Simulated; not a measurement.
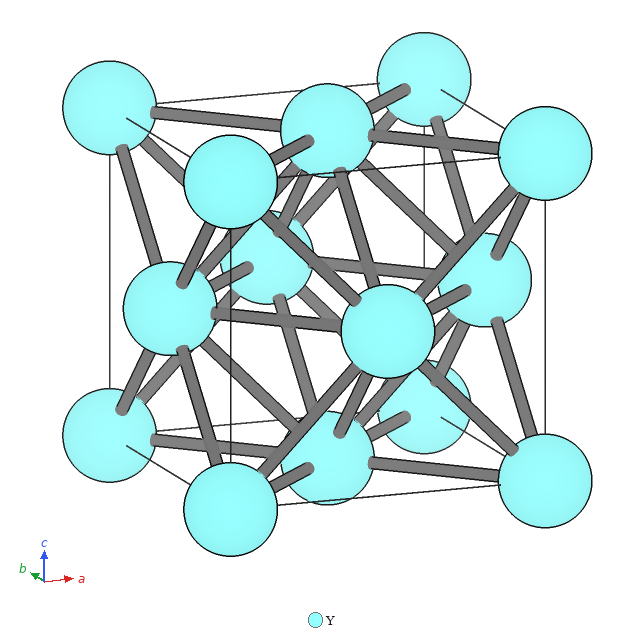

The image is a ball-and-stick drawing of a crystal, viewed slightly off an axis. The conventional unit cell is drawn as a box.

Y, face-centred cubic (Cu type), space group Fm-3m (No. 225), a = 5.061 Å, b = 5.061 Å, c = 5.061 Å, α = 90.00°, β = 90.00°, γ = 90.00°. The cell started as a structure based on an entry of the Crystallography Open Database. Earlier steps of the study, as a rule a relaxation of our own, may have changed the cell and positions, so they can lie some per cent off the listed ones. It went into a calculation with the program.

This one geometry was computed with an electronic-structure code (DFT, plane waves, PAW) at three levels of theory: PBE, PBEsol and r2SCAN.

Which level gives the highest pressure at this volume, and what does that say about its equilibrium volume?

Highest: r2SCAN (0.9 GPa), which points to the largest equilibrium volume. Lowest, with the smallest volume: PBEsol (-2.0 GPa). Levels within 0.5 GPa of each other can't be told apart.

How does the band gap change with the level of theory?

All levels give a metal.

Collect the results in a table.

| level | cutoff (eV) | k-mesh of the run's cell | gap (eV) | pressure (GPa) |
| --- | --- | --- | --- | --- |
| PBE | 420 | 18×18×18 | metal | 0.0 |
| PBEsol | 420 | 18×18×18 | metal | -2.0 |
| r2SCAN | 500 | 18×18×18 | metal | 0.9 |

Gaps are taken on the k-mesh, the band path or extra points of each run.

Wall time of the runs: PBE single point, 25 s; PBEsol single point, 26 s; r2SCAN single point, 48 s. They ran on one thread of Intel Xeon at 2.7 GHz. Launch command: `dft run input.yaml --threads 1 --pin off --max-ram 2560MiB --backend cpu --events-out ev --progress --plain --runs-dir out`. Each time covers all that its run computed. The hosts were shared, so the times are rough. The program was a development build.
